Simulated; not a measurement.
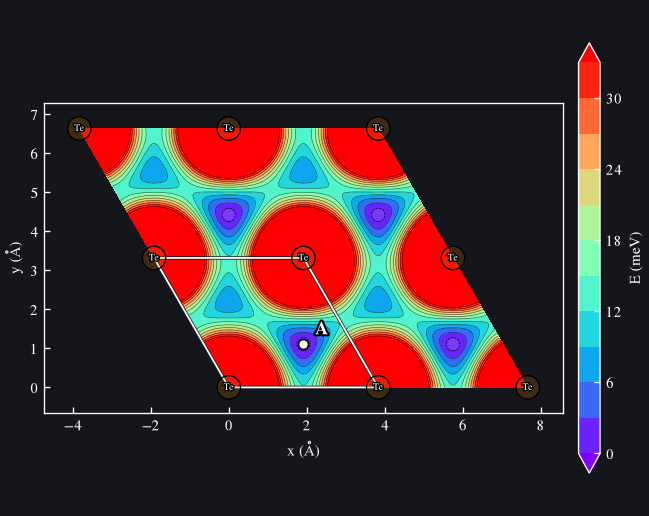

CO on a two-dimensional sheet of Te₂Pt of the 1H type (12 atoms of substrate and one adsorbate in a 2 × 2 cell). 
- CO (O end down) is moved over the surface cell at a fixed height above a rigid substrate; the origin of the map has the adsorbate above Te5; the height is held at 3.10 Å.
- Places are given modulo a cell vector. The map is drawn in real space over the plane of the surface.
- The grid has 6 × 6 points; 10 points were computed and 26 follow by symmetry.
- Places are given in fractions of the 1 × 1 surface cell.
- All energies are given in meV relative to the lowest grid point.
- At a fixed height the lowest place need not be the adsorption site.
- Method: DFT PBE+D3(BJ), scalar-relativistic, plane waves, PAW. Settings: cutoff 420 eV, k-mesh 6×6×1, gaussian smearing 0.1 eV, no spin polarisation.

In the figure: filled contours, labelled circles for the atoms of the top layer and small ones for the second layer, the outline of one cell of the 2 × 2 shown, one colour for all values above the top of the scale, the point A. Between grid points the surface is interpolated.

What is the easiest way out of the well at A, and how high is the barrier?

The easiest path leads from the well at a threefold hollow over a second-layer Pt atom, (4/6, 2/6) of the cell vectors to the well at a threefold hollow, (2/6, 4/6) of the cell vectors, about 6.7 meV higher. Its highest point lies about 13 meV above the bottom of the first well on the interpolated surface, at about (0.05, 0.52) of the cell vectors. Seen from the upper well the barrier is about 6 meV. This is the barrier on the constrained surface; relaxing the other coordinates would change it.

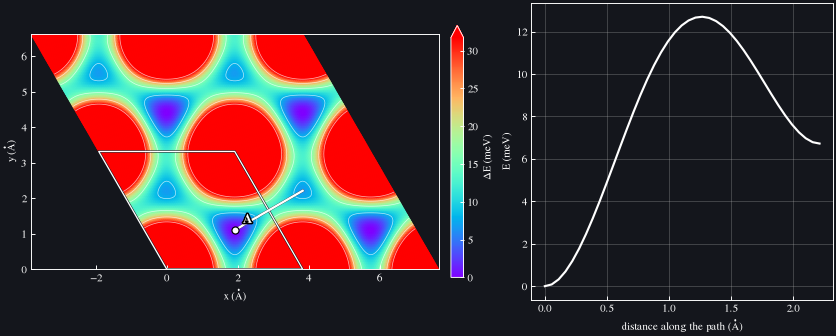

The picture shows a smooth colour map with a few white contour lines, a line along the lowest path, the outline of one cell of the 2 × 2 shown, one colour for all values above the top of the scale, the energy along the path at the right. Between grid points the surface is interpolated.

PAW datasets: the set soft_1.

Timing: a run of the calculation behind this (14 atoms in its input) needed 20 min of wall time on 2 threads of Arm Neoverse V1. Launch command: `dft run input.yaml --threads 2 --pin off --max-ram 6144MiB --backend cpu --events-out ev --progress --plain --runs-dir out`. The host was shared, and the program was a development build.
